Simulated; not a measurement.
This input was run:

```yaml
crystal:
  lattice:
    - [-1.60842, 1.60842, 1.87318]
    - [1.60842, -1.60842, 1.87318]
    - [1.60842, 1.60842, -1.87318]
  atoms:
    - { symbol: Ge, position: [0.5, 0.5, 0.0] }
hamiltonian:
  xc: pbe
  pseudopotentials: { kind: paw_fr }
magnetization:
  noncollinear: true
  spin_orbit: true
kpoints:
  mp_grid: { grid: [9, 9, 9] }
  band_path:
    path:
      - [[0.0, 0.0, 0.0], [0.0, 0.0, 0.5], [-0.3686463256, 0.3686463256, 0.5], [-0.4343231628, 0.4343231628, 0.4343231628], [0.0, 0.0, 0.0], [0.5, 0.5, -0.5], [0.4343231628, 0.5656768372, -0.4343231628], [0.0, 0.5, 0.0], [0.25, 0.25, 0.25], [0.5, 0.5, -0.3686463256], [0.5, 0.5, -0.5]]
      - [[0.0, 0.0, 0.5], [0.25, 0.25, 0.25]]
    npoints: 14
scf:
  occupations: { method: fermi_dirac, width: 0.05 }
  n_extra_bands: 6
output:
  forces: true
  stress: true
  eigenvalues: true
  fatbands: false
```

System: Ge, space group I4/mmm, 1 atom in the primitive cell.

Computed with an electronic-structure code: PBE, built-in PAW, spin-orbit coupling, no magnetisation, 9×9×9 k mesh, 420 eV cutoff, Fermi-Dirac smearing of 0.05 eV.

What does the calculation give for the electronic structure? The path is Γ–X–Y–Σ–Γ–Z–Σ1–N–P–Y1–Z|X–P.

A metal: 6 spinor bands cross the Fermi level along this path (the two partners of a degenerate pair count as two). Bands cross the Fermi level on Γ–X, X–Y, Σ–Γ, Γ–Z, Z–Σ1, Σ1–N, N–P, P–Y1, Y1–Z and X–P, and not on Y–Σ. At Σ the nearest levels lie 0.46 eV below and 1.00 eV above the Fermi level.

The k mesh is thin for a metal, so its Fermi level is uncertain. The cell was built by a generator and needn't be a form met in nature. In reduced coordinates of the cell that was run, X is (0, 0, 0.5), Y is (−0.369, 0.369, 0.5), Σ is (−0.434, 0.434, 0.434), Z is (0.5, 0.5, −0.5), Σ1 is (0.434, 0.566, −0.434), N is (0, 0.5, 0), P is (0.25, 0.25, 0.25) and Y1 is (0.5, 0.5, −0.369).

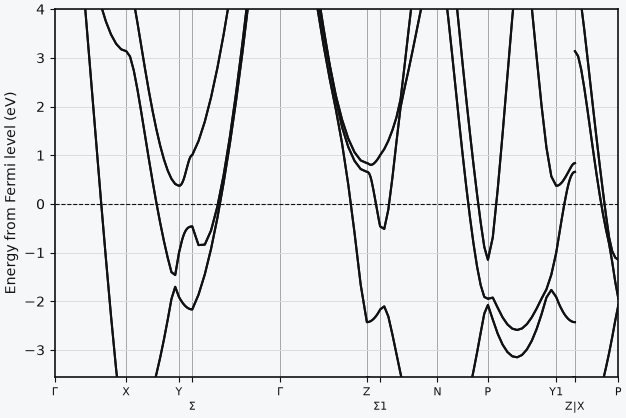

Band structure. Energies are counted from the Fermi level.

Run time: the PBE band structure with spin-orbit coupling behind this needed 4.7 s of wall time on 2 threads of Arm Neoverse V2, with a peak memory of 0.36 GiB. The command was `dft run input.yaml --threads 2 --pin off --max-ram 5632MiB --backend cpu --events-out ev --progress --plain --runs-dir out`. The host was shared, and the program was a development build.
